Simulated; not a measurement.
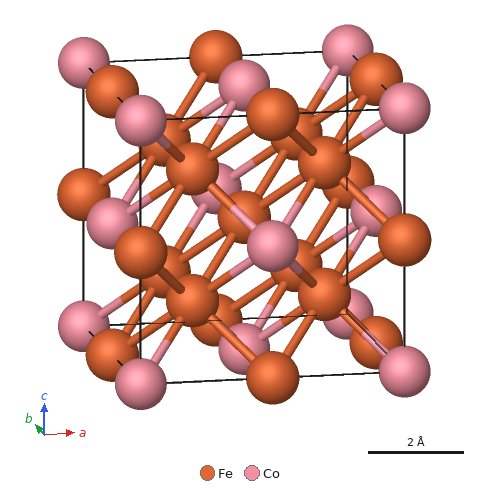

An orthographic ball-and-stick view of the structure, slightly off an axis. One conventional unit cell is framed, with atoms on its boundary repeated. Cell: a = 5.70 Å, b = 5.70 Å, c = 5.70 Å, α = 90.00°, β = 90.00°, γ = 90.00°.

Origin of the cell: a random cell made by a generator, so it need not be a real form of the compound. Earlier steps of the study may have refined or changed the cell and positions. A calculation with the program used it as input.

> Characterise what is shown.

Its composition is Fe3Co. Symmetry: Fm-3m (No. 225), face-centred cubic lattice. Prototype: D0₃ (BiF₃ or Fe₃Al type). The cell holds 16 atoms (12 Fe, 4 Co), Z = 4. Each Co atom is coordinated by eight Fe in a cubic arrangement at about 2.5 Å. Fe takes two kinds of site: 4b with eight Fe in a cubic arrangement at about 2.5 Å; 8c with four Fe and four Co in a cubic arrangement (about 2.5 Å to Fe, 2.5 Å to Co). Some metal-metal contacts may not be counted. The bonds build a three-dimensional framework.

Calculation details: DFT PBE, scalar-relativistic, plane waves, PAW; E_cut = 420 eV, k-points about 0.14 Å⁻¹ apart, Gaussian smearing of 0.1 eV, collinear spins.

> Which atoms carry magnetic moments in this run, and how do they order?

The state reached is ferromagnetic. Sizes: Fe 2.4 to 2.6 μB and Co 1.8 μB; net moment 9.3 μB in the run's cell of 4 atoms.

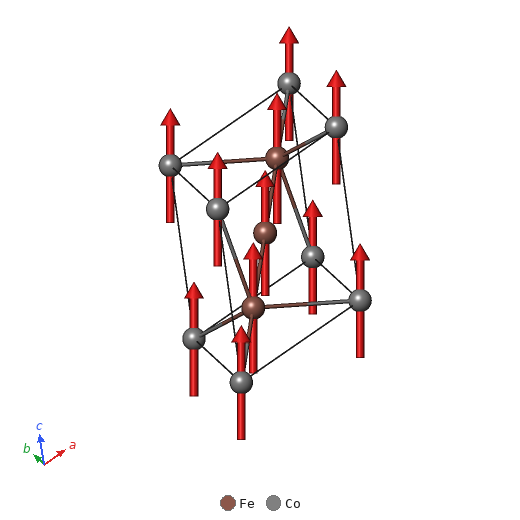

Site moments above 0.25 μB as arrows, small induced ones on non-metal atoms left out (red along the largest or up, blue against, purple across). The run's cell of 4 atoms is drawn, so axes and origin can differ from the first picture.

> Is it conducting or gapped at this level?

No gap: in this calculation bands cross the Fermi level.

> List the Bader charges.

Fe -0.01 to +0.11 e; Co -0.21 e.

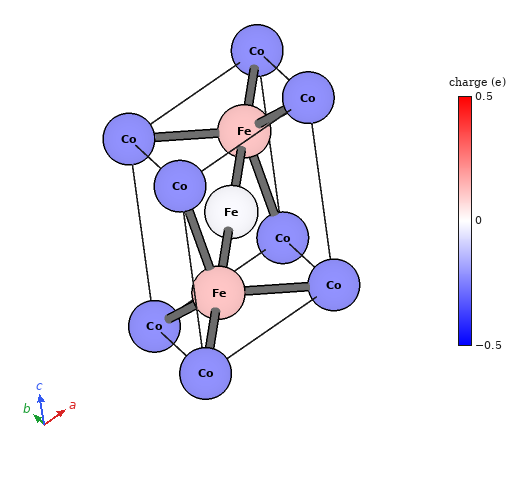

The atoms coloured by those charges. The run's cell of 4 atoms is drawn, so axes and origin can differ from the first picture.

> Has the structure come to rest?

Yes. All forces vanish to within 0.01 eV/Å. The pressure is 0.0 GPa, close to zero.

The run behind this (4 atoms in its input, 2 SCF iterations) took 43 s (wall time) on 4 threads of AMD EPYC (Zen 3), with a peak memory of 0.68 GiB. Launch command: `dft run input.yaml --threads 4 --pin off --max-ram 8192MiB --backend cpu --events-out ev --progress --plain --runs-dir out`. The host was shared, so the time is rough. The program was a development build.
